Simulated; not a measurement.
```
Ge Se
1.0
     2.74989   -2.74989    0.00000
     2.87189    2.87189    0.00000
     0.00000    0.00000    5.62178
Ge Se
2 2
Direct
  0.00000 0.00000 0.00000
  0.50000 0.50000 0.50000
  0.50000 0.50000 0.00000
  0.00000 0.00000 0.50000
```

Space group Immm; started from the rocksalt prototype, which need not be the ambient phase; changed on purpose from its base cell (shear xy strain +4.3%).

The calculation used DFT, PBE, plane waves, PAW.

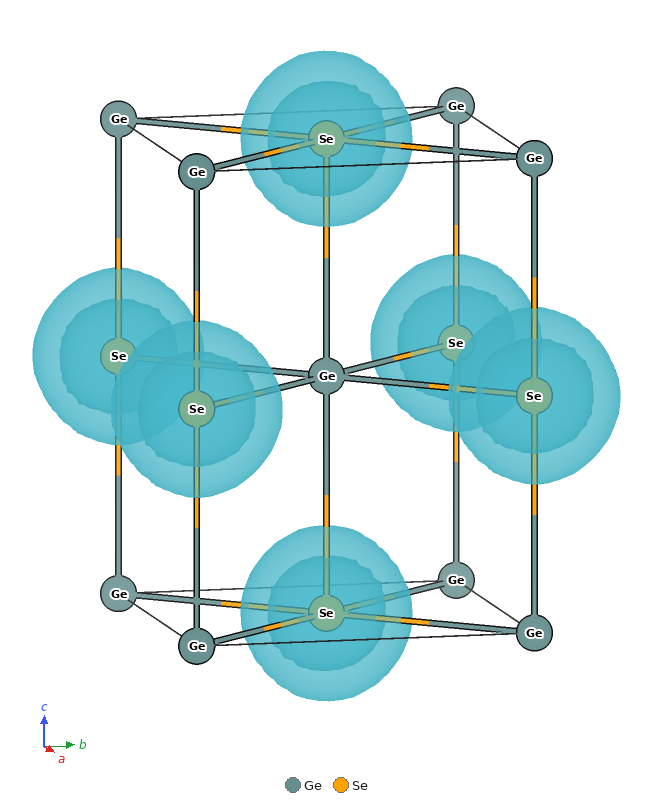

GeSe. Isosurface of the ELF at 0.75 (cyan), seen slightly off an axis. Only the valence region is drawn (cores and ρ < 0.01 e/Å³ removed). Sticks mark near contacts.

Core electrons are frozen (PAW), and the valence fields are smoothed inside the atomic spheres.

Identify the bonds, lone pairs and shells in this picture.

Answer. The surface consists of two regions wrapped around Se (the valence shell of each), counted in one cell of 4 atoms. Any copies at cell faces, edges or corners count once. Profiles from the grid: Ge–Se (2.81 Å): the ELF is about 0.50 at the midpoint.

Run time: the PBE single point behind this (2 atoms in its input) took 2.1 s of wall time on 4 threads (processor not recorded). Command: `dft run input.yaml --threads 4 --pin off --max-ram 3686MiB --backend cpu --events-out ev --progress --plain --runs-dir out`. The program was a development build.
